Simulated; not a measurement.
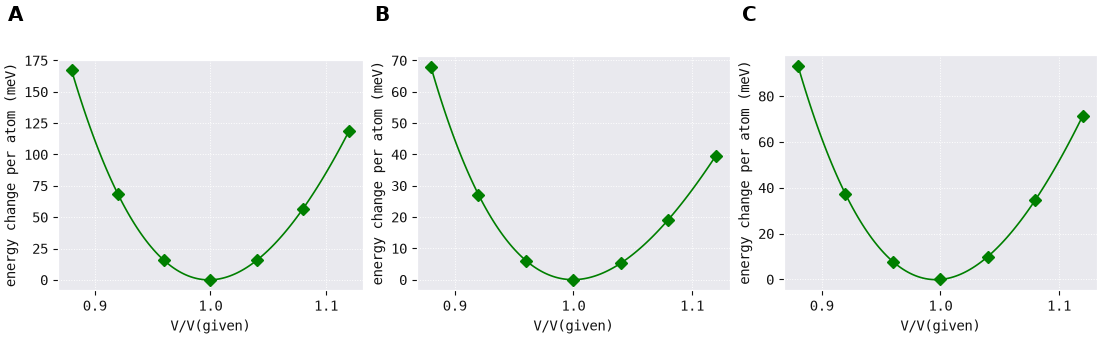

Each panel shows the energy change per atom against V/V(given) for one of these solids: Cd, P6/mmm (No. 191), 21.6 Å³/atom; Cr, Fd-3m (No. 227), 15.7 Å³/atom; W, Fd-3m (No. 227), 23.9 Å³/atom.

How it was computed, with an electronic-structure code: plane-wave DFT, scalar-relativistic PAW made under PBE with cores redone for the functional, no dispersion; the given relaxed cell is scaled uniformly, energy at zero smearing counts from the unscaled cell, pressure at the given Fermi-Dirac smearing is positive in compression. Level: PBEsol, no spin polarisation.

Question: Which panel belongs to which solid?

Answer: A is W (energy change per atom from 0 meV to 167 meV, V0 23.84 Å³/atom, B0 130 GPa); B is Cd (energy change per atom from 0.00 meV to 67.86 meV, V0 21.58 Å³/atom, B0 52.6 GPa); C is Cr (energy change per atom from 0.00 meV to 93.20 meV, V0 15.69 Å³/atom, B0 115 GPa).

For Cr, limits of the calculation: held non-magnetic: a magnetic state may lie lower.

Cost: 21 timed runs behind this (PBEsol equation of state; inputs of 2 to 3 atoms) took 0.54 to 2.9 s of wall time each (median 1.3 s), on 2 threads of AMD EPYC 9R45 (Zen 5), where recorded. Some hosts were shared, and the program was a development build.
